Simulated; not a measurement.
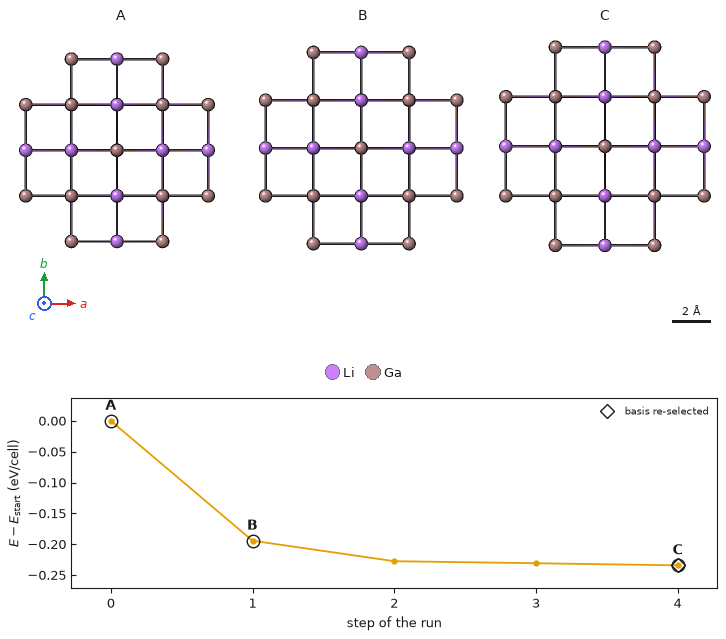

Frames of a relaxation of solid LiGa (built on the rock salt_225 type) (coarse preliminary run), marked on the history of the run. The picture is a ball-and-stick view of the conventional cell (4 times the calculation's cell), seen along the c axis. Lengths and directions refer to the drawn axes.

Case: rock salt type (Fm-3m, No. 225).

These are results of an electronic-structure code, DFT PBE, scalar-relativistic, plane waves, PAW, not measurements. Set-up: plane-wave cutoff 420 eV; k-point mesh 6 × 6 × 6; occupations gaussian; smearing width 0.1 eV; no spin polarisation; cell and atoms relaxed; force threshold 0.04 eV/Å; at most 70 steps.

Q: Describe the path.

A: The energy falls by 0.234 eV per cell of the calculation in 3 accepted moves (4 points after the start). All forces vanish by symmetry, so only the cell relaxes. Pressure: 11.15 GPa at the start and 0.13 GPa at the end. The SCF was repeated once at an unchanged geometry on a basis and grid sized afresh for the cell, which shifted the energy by 3.4 meV per cell of the calculation at most. The atoms keep their places relative to the cell (all moves are under 0.005 Å). The drawn cell changes as follows: a = b = c 4.905 → 5.331 Å (+8.7 %); the volume changes by +28.4 %. Near-neighbour distances that change, for instance: Ga–Li 2.452 → 2.666 Å. The space group stays Fm-3m (No. 225). Energy changes below include the shifts from bases selected anew. From step 0 to 1: volume +15.3 %, energy −0.194 eV per cell of the calculation. From step 1 to 4: volume +11.4 %, energy −40.0 meV per cell of the calculation.

```tsv
step	E − E(0), meV/atom	pressure, GPa	volume, Å³/atom	note
0	0.00	11.15	14.750	
1	-97.14	3.48	17.010	
2	-113.75	0.95	18.277	
3	-115.40	-0.09	18.942	
4	-117.12	0.13	18.942	same geometry, new basis
```

Time and hardware: the PBE cell relaxation behind this (2 atoms in its input) took 2.9 s of wall time on one thread of Arm Neoverse V2, with a peak memory of 0.28 GiB. Launch command: `dft run input.yaml --threads 1 --pin off --max-ram 2560MiB --backend cpu --events-out ev --progress --plain --runs-dir out`. The host was shared, so the time is rough. The program was a development build.
